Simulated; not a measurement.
System: wurtzite MgSe, space group P6_3mc (No. 186), 4 atoms in the cell, relaxed with r2SCAN; unstrained, a = 4.223 Å, c = 6.812 Å (hexagonal axes). All lengths are scaled by the strain listed, and the atoms are relaxed again with r2SCAN. Points keep the names and reduced coordinates of the unstrained primitive cell. Method: HSE06, built-in PAW set, no spin polarisation, no spin-orbit coupling, 6×6×4 k mesh, 420 eV cutoff, fixed occupations.

At 0 % the lowest conduction levels at the points plotted lie 3.63 eV (Γ), 4.99 eV (L), 5.10 eV (M) and 5.28 eV (K) above the valence top at Γ.

> How does each level move from −5 % to +4 %?

Γ falls by 1.30 eV, L falls by 0.28 eV, M falls by 0.11 eV and K rises by 0.30 eV. Straight lines through the points have slopes of −144 at Γ, −31 at L, −12 at M and +33 at K (meV for each 1 % of strain). The points bend away from straight lines by up to 0.03 eV, so these are means over the range. The lowest is the one at Γ, over the whole range, so among these points the gap stays direct.

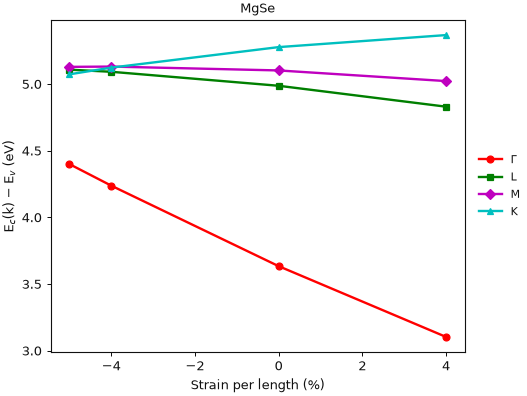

Lowest conduction level at each named k point, counted from the valence-band top at Γ. The names follow the standardised cell of this lattice; in reduced coordinates of the cell that was run, L is (0.5, 0, 0.5), M is (0.5, 0, 0) and K is (0.333, 0.333, 0).

| strain | Γ (eV) | L (eV) | M (eV) | K (eV) |
| --- | --- | --- | --- | --- |
| −5 % | 4.40 | 5.11 | 5.13 | 5.07 |
| −4 % | 4.24 | 5.09 | 5.13 | 5.12 |
| 0 % | 3.63 | 4.99 | 5.10 | 5.28 |
| +4 % | 3.10 | 4.83 | 5.02 | 5.37 |

Spin-orbit coupling is left out, which matters for Se. The PAW data sets were made with another functional. The usual form of MgSe is rocksalt.

Cost: 4 timed runs behind this (HSE06 single point; inputs of 4 atoms) took 2 to 7 min of wall time each, on 2 to 4 threads of Intel Xeon at 2.7 GHz (where recorded). Some hosts were shared, and the program was a development build.
